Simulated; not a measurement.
**A defect in a wire: Al wire along [110], 4 atoms a period, Ni in place of one Al**

Wanted: the relaxed defect and the transmission past it, beside the channels of the perfect wire.

Method: DFT PBE, plane waves, PAW; relaxation of a wire's period, in the first sound run; inputs show where later runs differ.

**1. The structure**

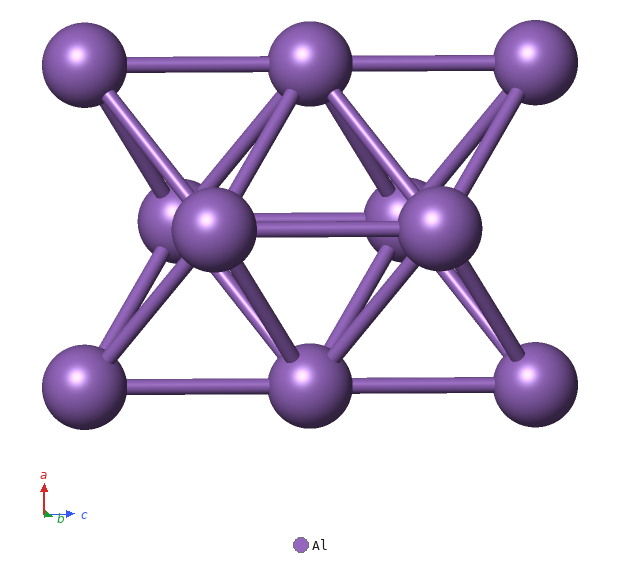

The cell as given, from the side, with the c axis across the page (aluminium purple). 1×1×2 cells are drawn. Some periodic images of atoms are drawn too.

The cell holds 4 atoms: 4 Al. Its edges and angles: a = 10.840 Å, b = 9.657 Å, c = 2.857 Å, α = 90.0°, β = 90.0°, γ = 90.0°. Vacuum lies along a and b. The structure's axis is c.

**2. Relaxation of atoms and period**

Band widths follow the bond lengths, so the wire is relaxed first. The atoms and the third cell vector are free; the box across stays fixed as vacuum. A Fermi-Dirac smearing is set since the result may be a metal. The pressure printed is a third of the stress's trace over the whole box, vacuum included; only the stress along the axis is relaxed.

The input, input.yaml:

```yaml
crystal:
  lattice:
    - [10.84, 0.0, 0.0]
    - [0.0, 9.657, 0.0]
    - [0.0, 0.0, 2.856711396]
  atoms:
    - { symbol: Al, position: [0.313653137, 0.499985057, 0.0] }
    - { symbol: Al, position: [0.686346863, 0.499985057, 0.0] }
    - { symbol: Al, position: [0.5, 0.352076214, 0.5] }
    - { symbol: Al, position: [0.5, 0.6478939, 0.5] }
kpoints:
  mp_grid: { grid: [1, 1, 29] }
scf:
  occupations: { method: fermi_dirac, width: 0.05 }
hamiltonian:
  xc: pbe
relax:
  cell: { fix: [a, b, alpha, beta, gamma] }
  max_steps: 60
```

The run is started by

```sh
dft run input.yaml --threads 4 --pin off --max-ram 16384MiB --backend cpu --events-out ev --progress --plain --runs-dir out
```

Numbers of over 12 decimals in the logs are rounded to 6 here.

The program printed:

```text
Engine: dft, aarch64-unknown-linux-gnu
Pseudopotentials: kind: paw
Pseudopotential: Al, paw, valence charge 3, recommended cutoff 420 eV (normal), Al.paw
Functional definition: PBE
  parameter kappa = 0.804
  parameter beta = 0.066725
  exchange = pbe_x(kappa = kappa, mu = beta*pi^2/3)
  correlation = pbe_c(beta = beta)
Crystal: 4 atoms, lattice volume = 299.046 Å³
Basis set: ecut = 420 eV, 5841 PW (Γ), exchange–correlation on 150×144×40 points (8 copies of the dense FFT grid, shifted against one another)
Bands: 10, of which v1, the nominal top of the filled ones, is band 6 counted from 1 (5 counted from 0)
Symmetry: 8 space group operations
Space group: Pmmm (ITA 47), of the structure as read, at distance tolerance 6.7e-5 Å
k-points: 15 of 29
Non-local potential: Al, projectors of the file, l = 0: 2, l = 1: 2, l = 2: 1
PAW form: soft (Blöchl's): semilocal exchange-correlation on the pseudo side does not see the compensation charge
PAW one-centre angular grid: Al, 110 points (default); XC on 64 Gauss nodes
Initial density: superposition of atomic densities (neutral atoms: chi_scale 0, normalization atom), corrected by the library's trained network
Initial wavefunctions: pseudopotential atomic-orbital guess
Functional: x = pbe(κ = 0.804, μ = 0.219515), c = pbe(β = 0.066725)
SCF iter   1: F=—  HF=-2146.859476 eV  |F-HF|=—  |Δ(HF+E_count)|=         —  Δρ=1.30e-3  dr2=1.28e-2  ethr=1.77e-3  ⟨swp⟩=8.1  Hψ=1327  notcnv=0
preconditioner: auto → LDOS  [metal: Δε(μ)=0.103 eV  Ē_g=5.102 eV  σ=0.050 eV  W_gap=0.46  n_scr=20 (ndim 8)  ℏωp=7.4 eV  f_vac=0.435  D(μ)=2.29/eV (n_scr^D=10)  β→1.0]
SCF iter   2: F=—  HF=-2146.861954 eV  |F-HF|=—  |Δ(HF+E_count)|=   2.48e-3  Δρ=4.58e-4  dr2=2.00e-3  ethr=1.07e-4  ⟨swp⟩=3.2  Hψ=401  notcnv=0
SCF iter   3: F=—  HF=-2146.861908 eV  |F-HF|=—  |Δ(HF+E_count)|=   4.52e-5  Δρ=1.94e-4  dr2=4.47e-4  ethr=1.67e-5  ⟨swp⟩=2.2  Hψ=239  notcnv=0
SCF iter   4: F=—  HF=-2146.861841 eV  |F-HF|=—  |Δ(HF+E_count)|=   6.77e-5  Δρ=5.17e-5  dr2=2.58e-5  ethr=3.73e-6  ⟨swp⟩=2.6  Hψ=227  notcnv=0
SCF iter   5: F=—  HF=-2146.861822 eV  |F-HF|=—  |Δ(HF+E_count)|=   1.91e-5  Δρ=1.42e-5  dr2=1.49e-6  ethr=2.15e-7  ⟨swp⟩=2.7  Hψ=238  notcnv=0
SCF iter   6: F=-2146.861822 eV  HF=-2146.861822 eV  |F-HF|=2.99e-9  |Δ(HF+E_count)|=   3.26e-7  Δρ=1.99e-6  dr2=2.87e-8  ethr=8.33e-10  ⟨swp⟩=4.2  Hψ=711  notcnv=0
SCF 1 converged in 6 iterations: F = -2146.861822 eV  dr2 = 2.87e-8
  greatest PAW one-centre occupation: 0.499 electrons in one spin orbital (limit 2), on the Al atom at site 1 (counted from 0), in its partial waves of l = 0
relax step   1: F+E_penalty+E_count = -2146.86182184 eV  Δ(F+E_penalty+E_count) = +0.000e0 eV  max|allowed force component| = 2.504e-1 eV/Å  Δτ_max = 0.0000 Å  P = -1.414 GPa  Ω = 299.046 Å³  fix = [a, b, alpha, beta, gamma]  reactions: a -0.513, b -0.274 GPa  (6 SCF iters, dr2 threshold 1.00e-7 eV, accepted)
Crystal: 4 atoms, lattice volume = 284.454 Å³
Basis set: ecut = 420 eV, 5613 PW (Γ), exchange–correlation on 150×144×40 points (8 copies of the dense FFT grid, shifted against one another)
Initial density: handed on by an earlier stage of this run
Initial wavefunctions: those handed on with the density
iter 1 solved again at ethr=4.21e-4 eV; its pass at ethr=3.10e-3 eV (dr2=5.05e-2 eV) is discarded
SCF iter   1: F=—  HF=-2147.145600 eV  |F-HF|=—  |Δ(HF+E_count)|=         —  Δρ=2.30e-3  dr2=5.42e-2  ethr=4.21e-4  ⟨swp⟩=1.7  Hψ=1574  notcnv=0
preconditioner: auto → LDOS  [insulator: Δε(μ)=0.158 eV  Ē_g=5.349 eV  σ=0.050 eV  W_gap=0.59  n_scr=20 (ndim 8)  ℏωp=7.6 eV  f_vac=0.449  D(μ)=1.75/eV (n_scr^D=8)  ε∞_Penn≈3.0  β→1.0]
SCF iter   2: F=—  HF=-2147.138676 eV  |F-HF|=—  |Δ(HF+E_count)|=   6.92e-3  Δρ=1.62e-3  dr2=3.99e-2  ethr=4.21e-4  ⟨swp⟩=3.0  Hψ=304  notcnv=0
SCF iter   3: F=—  HF=-2147.130289 eV  |F-HF|=—  |Δ(HF+E_count)|=   8.39e-3  Δρ=3.52e-4  dr2=1.53e-3  ethr=3.33e-4  ⟨swp⟩=2.2  Hψ=270  notcnv=0
SCF iter   4: F=—  HF=-2147.129876 eV  |F-HF|=—  |Δ(HF+E_count)|=   4.13e-4  Δρ=8.10e-5  dr2=2.74e-5  ethr=1.27e-5  ⟨swp⟩=2.1  Hψ=273  notcnv=0
SCF iter   5: F=—  HF=-2147.129882 eV  |F-HF|=—  |Δ(HF+E_count)|=   5.49e-6  Δρ=1.32e-5  dr2=4.69e-7  ethr=2.28e-7  ⟨swp⟩=2.3  Hψ=227  notcnv=0
SCF iter   6: F=-2147.129883 eV  HF=-2147.129883 eV  |F-HF|=2.77e-8  |Δ(HF+E_count)|=   8.58e-7  Δρ=2.56e-6  dr2=2.49e-8  ethr=3.33e-9  ⟨swp⟩=5.1  Hψ=575  notcnv=0
SCF 2 converged in 6 iterations: F = -2147.129883 eV  dr2 = 2.49e-8
  greatest PAW one-centre occupation: 0.487 electrons in one spin orbital (limit 2), on the Al atom at site 1 (counted from 0), in its partial waves of l = 0
relax step   2: F+E_penalty+E_count = -2147.12988255 eV  Δ(F+E_penalty+E_count) = -2.681e-1 eV  max|allowed force component| = 7.413e-2 eV/Å  Δτ_max = 0.0472 Å  P = -0.736 GPa  Ω = 284.454 Å³  energy of the carried Pulay correction = +1.127e-3 eV  fix = [a, b, alpha, beta, gamma]  reactions: a +0.231, b -0.230 GPa  (6 SCF iters, dr2 threshold 4.00e-7 eV, accepted)
Crystal: 4 atoms, lattice volume = 269.865 Å³
Basis set: ecut = 420 eV, 5309 PW (Γ), exchange–correlation on 150×144×40 points (8 copies of the dense FFT grid, shifted against one another)
iter 1 solved again at ethr=4.66e-4 eV; its pass at ethr=3.10e-3 eV (dr2=5.59e-2 eV) is discarded
SCF iter   1: F=—  HF=-2147.270130 eV  |F-HF|=—  |Δ(HF+E_count)|=         —  Δρ=3.27e-3  dr2=5.73e-2  ethr=4.66e-4  ⟨swp⟩=1.4  Hψ=1593  notcnv=0
preconditioner: auto → LDOS  [insulator: Δε(μ)=0.319 eV  Ē_g=5.484 eV  σ=0.050 eV  W_gap=0.54  n_scr=20 (ndim 8)  ℏωp=7.8 eV  f_vac=0.441  D(μ)=2.71/eV (n_scr^D=16)  ε∞_Penn≈3.0  β→1.0]
SCF iter   2: F=—  HF=-2147.251611 eV  |F-HF|=—  |Δ(HF+E_count)|=   1.85e-2  Δρ=1.07e-3  dr2=6.75e-3  ethr=4.66e-4  ⟨swp⟩=2.2  Hψ=272  notcnv=0
SCF iter   3: F=—  HF=-2147.252771 eV  |F-HF|=—  |Δ(HF+E_count)|=   1.16e-3  Δρ=4.31e-4  dr2=1.37e-3  ethr=5.62e-5  ⟨swp⟩=2.1  Hψ=275  notcnv=0
SCF iter   4: F=—  HF=-2147.252858 eV  |F-HF|=—  |Δ(HF+E_count)|=   8.69e-5  Δρ=1.46e-4  dr2=1.82e-4  ethr=1.14e-5  ⟨swp⟩=2.5  Hψ=255  notcnv=0
SCF iter   5: F=—  HF=-2147.252712 eV  |F-HF|=—  |Δ(HF+E_count)|=   1.47e-4  Δρ=3.47e-5  dr2=6.92e-6  ethr=1.52e-6  ⟨swp⟩=2.5  Hψ=228  notcnv=0
SCF iter   6: F=-2147.252713 eV  HF=-2147.252713 eV  |F-HF|=6.04e-8  |Δ(HF+E_count)|=   1.44e-6  Δρ=6.12e-6  dr2=1.61e-7  ethr=3.33e-9  ⟨swp⟩=4.0  Hψ=708  notcnv=0
SCF 3 converged in 6 iterations: F = -2147.252713 eV  dr2 = 1.61e-7
  greatest PAW one-centre occupation: 0.486 electrons in one spin orbital (limit 2), on the Al atom at site 1 (counted from 0), in its partial waves of l = 0
relax step   3: F+E_penalty+E_count = -2147.25271321 eV  Δ(F+E_penalty+E_count) = -1.228e-1 eV  max|allowed force component| = 2.460e-1 eV/Å  Δτ_max = 0.0862 Å  P = -0.251 GPa  Ω = 269.865 Å³  energy of the carried Pulay correction = +2.313e-3 eV  fix = [a, b, alpha, beta, gamma]  reactions: a +0.042, b -0.655 GPa  (6 SCF iters, dr2 threshold 4.00e-7 eV, accepted)
[...]
relax step   4: F+E_penalty+E_count = -2147.05732357 eV  Δ(F+E_penalty+E_count) = +1.954e-1 eV  max|allowed force component| = 1.403e0 eV/Å  Δτ_max = 0.1948 Å  P = +1.561 GPa  Ω = 264.154 Å³  energy of the carried Pulay correction = +2.793e-3 eV  fix = [a, b, alpha, beta, gamma]  (6 SCF iters, dr2 threshold 4.00e-7 eV, rejected (line search))
[...]
relax step   5: F+E_penalty+E_count = -2147.26234602 eV  Δ(F+E_penalty+E_count) = -9.633e-3 eV  max|allowed force component| = 5.574e-2 eV/Å  Δτ_max = 0.0569 Å  P = -0.004 GPa  Ω = 269.097 Å³  energy of the carried Pulay correction = +2.377e-3 eV  fix = [a, b, alpha, beta, gamma]  reactions: a +0.036, b -0.149 GPa  (9 SCF iters, accepted)
[...]
relax step   6: F+E_penalty+E_count = -2147.26425872 eV  Δ(F+E_penalty+E_count) = -1.913e-3 eV  max|allowed force component| = 1.609e-2 eV/Å  Δτ_max = 0.0217 Å  P = -0.035 GPa  Ω = 269.773 Å³  energy of the carried Pulay correction = +2.320e-3 eV  fix = [a, b, alpha, beta, gamma]  reactions: a +0.120, b -0.221 GPa  (5 SCF iters, dr2 threshold 1.94e-7 eV, accepted)
[...]
relax step   7: F+E_penalty+E_count = -2147.26433961 eV  Δ(F+E_penalty+E_count) = -8.089e-5 eV  max|allowed force component| = 1.351e-3 eV/Å  Δτ_max = 0.0057 Å  P = -0.018 GPa  Ω = 269.883 Å³  energy of the carried Pulay correction = +2.311e-3 eV  fix = [a, b, alpha, beta, gamma]  reactions: a +0.157, b -0.205 GPa  (5 SCF iters, dr2 threshold 1.62e-8 eV, accepted)
Basis set: ecut = 420 eV, 5313 PW (Γ), exchange–correlation on 150×144×36 points (8 copies of the dense FFT grid, shifted against one another)
Initial wavefunctions: pseudopotential atomic-orbital guess (no wavefunctions were taken with the density)
iter 1 solved again at ethr=4.60e-7 eV; its pass at ethr=3.10e-3 eV (dr2=5.52e-5 eV) is discarded
SCF iter   1: F=—  HF=-2147.263317 eV  |F-HF|=—  |Δ(HF+E_count)|=         —  Δρ=2.66e-5  dr2=1.78e-7  ethr=4.60e-7  ⟨swp⟩=4.1  Hψ=1849  notcnv=0
preconditioner: auto → LDOS  [insulator: Δε(μ)=0.320 eV  Ē_g=5.510 eV  σ=0.050 eV  W_gap=0.53  n_scr=20 (ndim 8)  ℏωp=7.8 eV  f_vac=0.456  D(μ)=2.69/eV (n_scr^D=16)  ε∞_Penn≈3.0  β→1.0]
SCF iter   2: F=—  HF=-2147.263311 eV  |F-HF|=—  |Δ(HF+E_count)|=   6.03e-6  Δρ=2.10e-6  dr2=1.08e-8  ethr=1.48e-9  ⟨swp⟩=2.9  Hψ=303  notcnv=0
SCF iter   3: F=—  HF=-2147.263311 eV  |F-HF|=—  |Δ(HF+E_count)|=   5.44e-9  Δρ=3.45e-7  dr2=4.54e-10  ethr=8.97e-11  ⟨swp⟩=2.5  Hψ=257  notcnv=0
SCF iter   4: F=—  HF=-2147.263311 eV  |F-HF|=—  |Δ(HF+E_count)|=  4.55e-12  Δρ=8.90e-8  dr2=9.35e-11  ethr=1.00e-12  ⟨swp⟩=6.0  Hψ=622  notcnv=0
SCF iter   5: F=-2147.263311 eV  HF=-2147.263311 eV  |F-HF|=4.55e-12  |Δ(HF+E_count)|=  3.73e-11  Δρ=3.28e-8  dr2=7.23e-12  ethr=1.00e-12  ⟨swp⟩=4.9  Hψ=526  notcnv=0
SCF 8 converged in 5 iterations: F = -2147.263311 eV  dr2 = 7.23e-12
relax step   8: F+E_penalty+E_count = -2147.26331147 eV  Δ(F+E_penalty+E_count) = +1.028e-3 eV  max|allowed force component| = 1.459e-3 eV/Å  Δτ_max = 0.0000 Å  P = -0.025 GPa  Ω = 269.883 Å³  fix = [a, b, alpha, beta, gamma]  reactions: a +0.153, b -0.210 GPa  stress off target by 1.84e-2 GPa on what of the cell is left free  SCF on the basis re-selected at this cell (its energy is not comparable with the rows above)  (5 SCF iters)
basis re-selected at this cell: Δ(F+E_penalty+E_count) = +1.028e-3 eV, ΔP = -0.007 GPa vs the last step (what re-selecting the basis moved, of the pressure what is left beyond the Pulay correction that the steps carried, after the strain that the cell walked since its last selection, with what the two solves' SCF thresholds leave and, on support functions, any second-order correction that the steps lacked; it is no measure of the basis error at this ecutwfc). The dense FFT grid was sized anew with the basis: this SCF ran on 75×72×18 points, the steps before it on 75×72×20, so part of this shift can come from that change (see relax.cell in the input reference). [rest of the remark cut]
SCF converged after 5 iterations
Free energy (F): -2147.263311 eV
Harris-Foulkes:  -2147.263311 eV  (|F-HF|=4.55e-12)
Internal energy: -2147.242745 eV  (E = F + TS)
E sigma→0 (E₀):  -2147.253028 eV
Entropy (-TS):   -0.020566 eV (-5.142 meV/atom)
Fermi energy:    -1.178794 eV
--- Per-component energies (eV) ---
  E_band       = -57.891032
  E_kinetic    = 83.152699
  E_local      = -568.101379  (includes V_loc(G=0)·N_el)
  E_nonlocal   = 43.341987
  E_hartree    = 253.333318
  E_xc         = -153.215267
  E_vxc        = -107.998143  (∫ρ·V_xc dr)
  E_paw        = -1869.649712  (= ΣΔE_a)
  E_vpaw       = -14.952765  (= ΣTr[D̂ρ^β])
  E_aug_tail   = -0.000008  (compensation charges beyond the density's cutoff)
  E_ewald      = 63.895617
  E_smearing   = -0.020566  (= −TS)
  E_closure    = -0.000000  (closes the sum)
  Σ components = -2147.263311   (vs F -2147.263311, Δ=0.00e0)
--- Forces (eV/Å), atoms counted from 1 ---
  atom   1  Al    -0.00028619     0.00000000     0.00000000
  atom   2  Al     0.00028619     0.00000000     0.00000000
  atom   3  Al     0.00000000    -0.00145928     0.00000000
  atom   4  Al     0.00000000     0.00145928     0.00000000
  max |Σ_I F_I| component: 2.17e-19 eV/Å
--- Stress (GPa, compression-positive) ---
        0.152655       0.000000       0.000000
        0.000000      -0.210318       0.000000
        0.000000       0.000000      -0.018442
  P = ⅓ Tr σ = -0.0254 GPa (-0.254 kbar)
--- Relaxed structure (7 steps of the walk, 6 accepted, 1 SCFs on fresh bases) ---
  F+E_penalty+E_count = -2147.26331147 eV   max|allowed force component| = 1.459e-3 eV/Å   (the final SCF, on the basis selected at the relaxed cell)
  cell:  # Å, volume = 269.8832 Å³
    - [10.84, 0.0, 0.0]
    - [0.0, 9.657, 0.0]
    - [0.0, 0.0, 2.578127]
  atoms:
    - { symbol: Al, position: [0.309574, 0.499985, 0.0] }
    - { symbol: Al, position: [0.690426, 0.499985, 0.0] }
    - { symbol: Al, position: [0.5, 0.354681, 0.500000] }
    - { symbol: Al, position: [0.5, 0.645289, 0.500000] }
```

It took 7.7 s on 4 threads of Arm Neoverse V1, shared host; peak memory 0.51 GiB.

Relaxation path:

| step | energy less that of the first step (eV) | largest force component (eV/Å) | pressure (GPa) | volume (Å³) |
| --- | --- | --- | --- | --- |
| 1 | 0.0000 | 0.2504 | -1.41 | 299.05 |
| 2 | -0.2681 | 0.0741 | -0.74 | 284.45 |
| 3 | -0.3909 | 0.2460 | -0.25 | 269.86 |
| 4 | -0.1955 | 1.4033 | 1.56 | 264.15 |
| 5 | -0.4005 | 0.0557 | 0.00 | 269.10 |
| 6 | -0.4024 | 0.0161 | -0.03 | 269.77 |
| 7 | -0.4025 | 0.0014 | -0.02 | 269.88 |
| 8* | -0.4015 | 0.0015 | -0.03 | 269.88 |

Relaxation steps marked * repeat the geometry before them on a plane-wave basis chosen anew for their cell, so energy and pressure can jump there. Relaxation step 4 was tried and not accepted.

The run keeps the 8 symmetry operations that it works with, so distortions that break them were not tested.

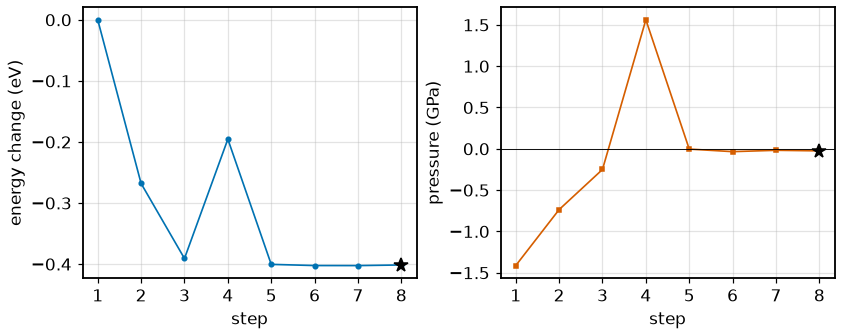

Energy and pressure along the relaxation. Stars mark steps on a basis chosen anew.

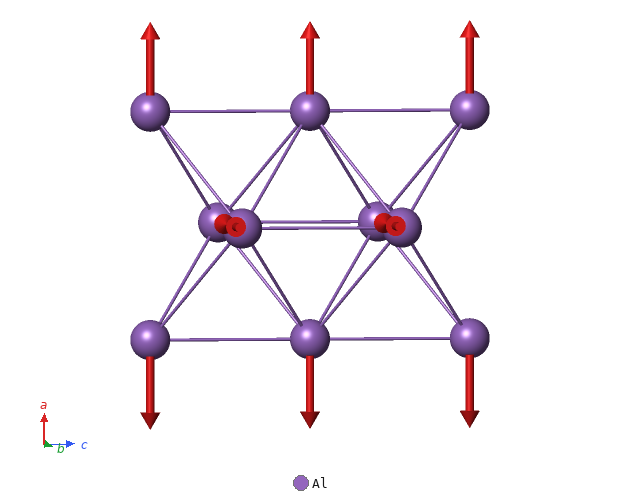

Displacements in the relaxation, exaggerated, measured against the changing cell; the longest in the cell stands for 0.04 Å. 1×1×2 cells are drawn. Some periodic images of atoms are drawn too.

| cell as run | before | after | change |
| --- | --- | --- | --- |
| c (Å) | 2.857 | 2.578 | -9.8 % |

The atoms that moved most (Å, along periodic axes as changes of fractional coordinates times the final cell, across vacuum about the mean position):

| atom | dx | dy | dz | length |
| --- | --- | --- | --- | --- |
| Al2 | 0.044 | 0.000 | 0.000 | 0.044 |
| Al1 | -0.044 | 0.000 | 0.000 | 0.044 |
| Al3 | 0.000 | 0.025 | 0.000 | 0.025 |
| Al4 | 0.000 | -0.025 | 0.000 | 0.025 |

The relaxed structure:

```xyz
4
Lattice="10.8400 0.0000 0.0000 0.0000 9.6570 0.0000 0.0000 0.0000 2.5781" Properties=species:S:1:pos:R:3
Al    3.3558    4.8284    0.0000
Al    7.4842    4.8284    0.0000
Al    5.4200    3.4252    1.2891
Al    5.4200    6.2316    1.2891
```

This step gave:

- energy at zero smearing: -2147.2530 eV
- cell length along the wire: 2.578 Å

The cell's length comes to 2.578 Å with spin left out.

[end of part 1 of 4]

[Logs are printed without paths, hosts, clocks, repeated set-up lines and the standing remarks that a program may print on its own settings, such as how far it seeks lower states.]

[Hosts, paths, dates, database ids (printed as entryN), source tags and the programs' standing remarks are cut or masked in the printed files.]
